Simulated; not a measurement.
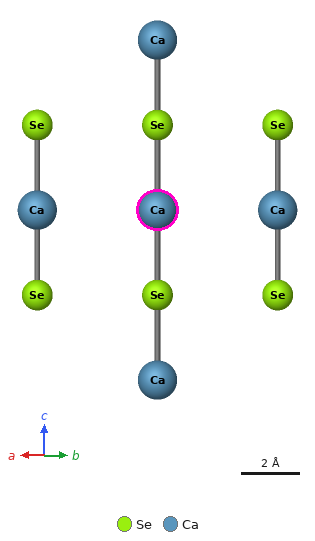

Perfect CaSe. Style: ball-and-stick. Shown: the atoms within 6.0 Å of one point, in a slice 3.4 Å thick across the line of sight, along [110].

All numbers below come from an electronic-structure code, DFT, PBEsol, PAW, plane waves. Set-up: plane-wave cutoff 420 eV; k-point mesh 1 × 1 × 1; mesh shifted by (0.25, 0.25, 0.25); collinear spin. Fermi-Dirac smearing of 0.01 eV. The axes drawn are those of the host's conventional cell.

A calcium atom is taken out (a vacancy) at the ringed place, in charge state 0. The supercell has 64 sites, and the atoms are relaxed at the host's cell.

Predict the relaxed surroundings of the defect.

Answer. Around the empty Ca site the host had 6 Se at 2.93 Å; after relaxation the nearest atoms are 6 Se at 2.98 to 2.99 Å. Of the host's atoms, a selenium atom moves furthest from its site, by 0.06 Å. The cell's net moment is 1.98 μB.

The relaxed defect, seen from the same direction:

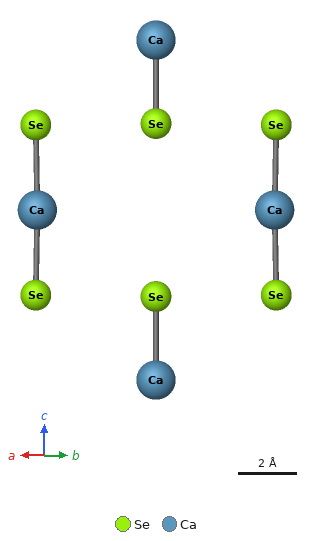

Time and hardware: the run behind this (63 atoms in its input, 3 SCF iterations) took 5.5 s of wall time on one NVIDIA GB200 GPU, with 8 threads of Arm Neoverse V2. The machine was shared with other jobs. The program was a development build.
